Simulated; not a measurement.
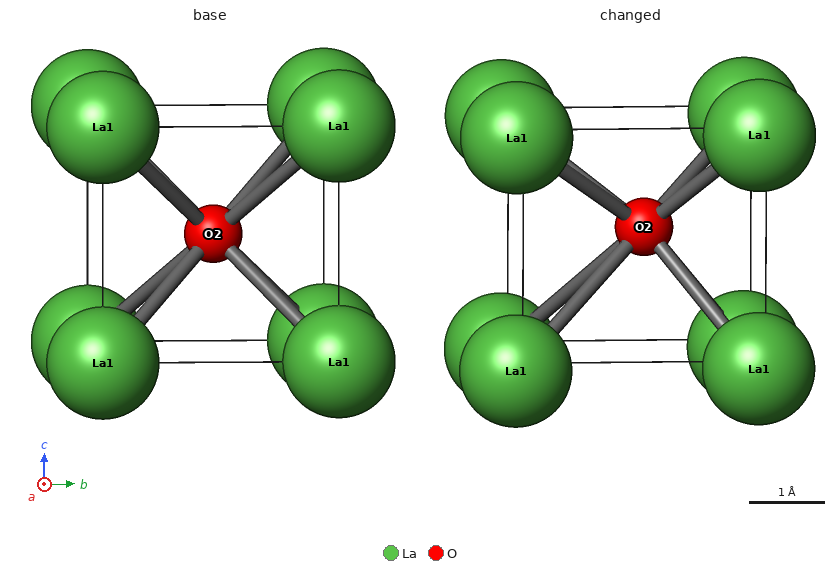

Left: solid LaO (built on the CsCl type). Right: the same structure after one change, at the same scale. A ball-and-stick model of the cell of the calculation, seen from a free direction.

Method: DFT PBE, scalar-relativistic, plane waves, PAW. Set-up: plane-wave cutoff 420 eV; k-point mesh 12 × 12 × 12; occupations gaussian; smearing width 0.05 eV; no spin polarisation.

### Which change leads from the left to the right?

The cell is strained by +2.9 % roughly along b, −0.1 % roughly along a, −1.0 % roughly along c (volume +1.7 %) and atoms are displaced by 0.16 Å relative to the cell: La1 0.16 Å along [−2 −2 −3], O2 0.16 Å along [2 2 3]. No relaxation follows.

### And its effect?

Among the bonded contacts that change: La–O 2.737 → 2.433 to 3.081 Å. The space group (tolerance 0.01 Å) goes from Pm-3m (No. 221) to P1 (No. 1). Energy change: +67.9 meV per atom. The pressure goes from −0.1 to 2.3 GPa. The principal stresses (compression positive) are 7.9 GPa along [2 1 3], 2.3 GPa along [3 0 −2], −3.2 GPa roughly along [−1 3 −1]. The largest forces, 0.83 eV/Å, act on La1 and O2; on La1 it points along [1 1 1]. The forces point straight back along the displacements (cosine −1.00).

Timing: of two timed runs behind this (PBE single point; inputs of 2 atoms), the shorter took 1.1 s of wall time and the longer 14 s, on 2 threads of Arm Neoverse V2. Launch command: `dft run input.yaml --threads 2 --pin off --max-ram 2662MiB --backend cpu --events-out ev --progress --plain --runs-dir out`. The hosts were shared, so the times are rough. The program was a development build.
